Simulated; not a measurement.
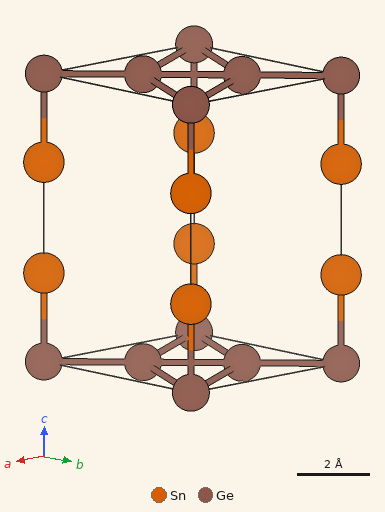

A crystal of Sn₂Ge₃ (a generated structure, set up in P6/mmm), before the relaxation. A ball-and-stick model of the cell of the calculation, seen from a free direction.

Method: DFT PBE, scalar-relativistic, plane waves, PAW.

Input
```yaml
crystal:
  lattice:
    - [4.8248496196, 0.0, 0.0]
    - [-2.4124248098, 4.1784423401, 0.0]
    - [0.0, 0.0, 8.6469243604]
  atoms:
    - { symbol: Sn, position: [0.0, 0.0, 0.6923369739] }
    - { symbol: Sn, position: [0.0, 0.0, 0.3076630261] }
    - { symbol: Ge, position: [0.3333333333, 0.6666666667, 0.0] }
    - { symbol: Ge, position: [0.6666666667, 0.3333333333, 0.0] }
    - { symbol: Ge, position: [0.0, 0.0, 0.0] }
basis:
  ecutwfc: 420
kpoints:
  mp_grid: { grid: [12, 12, 6] }
hamiltonian:
  xc: pbe
scf:
  occupations: { method: gaussian, width: 0.1 }
output:
  forces: true
  stress: true
  eigenvalues: true
relax:
  adjacent_minimum: "off"
  f_tol: 0.01
  max_steps: 80
  cell: { stress_tol: 0.05 }
```

Launched with:
```bash
dft run input.yaml --threads 1 --pin off --max-ram 2560MiB --backend cpu --events-out ev --progress --plain --runs-dir out
```

### What does the optimiser find from here?

The largest moves relative to the cell, 0.032 Å, are those of Sn1 and Sn2. Sn1 goes along −c. Ge stays in place. Cell: a = b 4.825 → 4.828 Å (+0.1 %), c 8.647 → 8.573 Å (−0.9 %). Volume −0.7 %. Some distances before and after: Sn1–Ge5 2.660 → 2.669 Å. The space group stays P6/mmm (No. 191). After 3 accepted moves (5 points after the start) the energy has fallen by 0.5 meV per atom. Largest force component: 0.051 eV/Å at the start, 0.00035 eV/Å at the end. The pressure goes from 0.00 to 0.00 GPa. The line search rejected the trial step at point 3 of the run, counted from 0. The SCF was repeated once at an unchanged geometry on a basis and grid sized afresh for the cell, which shifted the energy by less than 0.05 meV per atom at most. The run took 3.5 min on 1 thread of Arm Neoverse V1, on a shared host, peak memory 0.68 GiB.

Final geometry:

```
Sn Ge
1.0
     4.82773    0.00000    0.00000
    -2.41386    4.18094    0.00000
     0.00000    0.00000    8.57310
Sn Ge
2 3
Cartesian
  -2.4139 4.1809 5.9038
  -2.4139 4.1809 2.6693
  0.0000 2.7873 0.0000
  2.4139 1.3936 0.0000
  -2.4139 4.1809 0.0000
```

The end point in the same view:

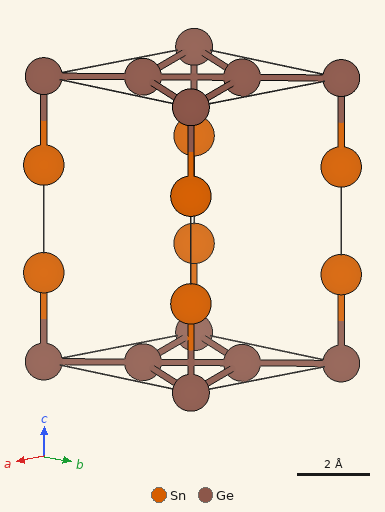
